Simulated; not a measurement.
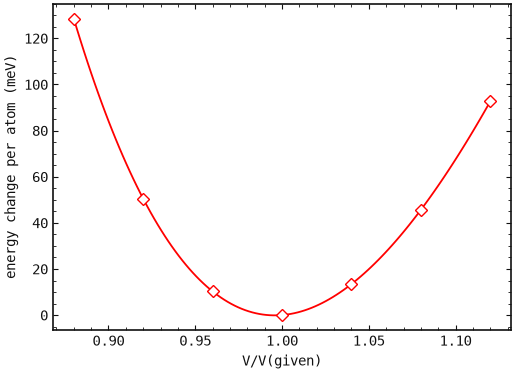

Plotted: energy change per atom against V/V(given).

Method: plane-wave DFT, scalar-relativistic PAW made under PBE with cores redone for the functional, no dispersion; the given relaxed cell is scaled uniformly, energy at zero smearing counts from the unscaled cell, pressure at the given Fermi-Dirac smearing is positive in compression. Level: BLYP, no spin polarisation.

> For which of these solids was it computed?
A. Ag, P6/mmm (No. 191), 19.7 Å³/atom
B. Tl, P6_3/mmc (No. 194), 35.4 Å³/atom
C. Co, P6_3/mmc (No. 194), 10.8 Å³/atom

C, Co: energy change per atom from 0 meV to 129 meV, V0 10.77 Å³/atom, B0 223 GPa. The others give: Tl, energy change per atom from 0.00 meV to 35.91 meV, V0 35.24 Å³/atom, B0 18.4 GPa; Ag, energy change per atom from 0.00 meV to 76.14 meV, V0 19.71 Å³/atom, B0 65.5 GPa.

For Co, limits of the calculation: held non-magnetic: a magnetic state may lie lower.

Run times: 21 timed runs behind this (BLYP equation of state; inputs of 3 to 4 atoms) took 2.1 to 6.5 s of wall time each (median 3.4 s), on 2 threads of Arm Neoverse V2 (where recorded). Some hosts were shared with other jobs. The program was a development build.
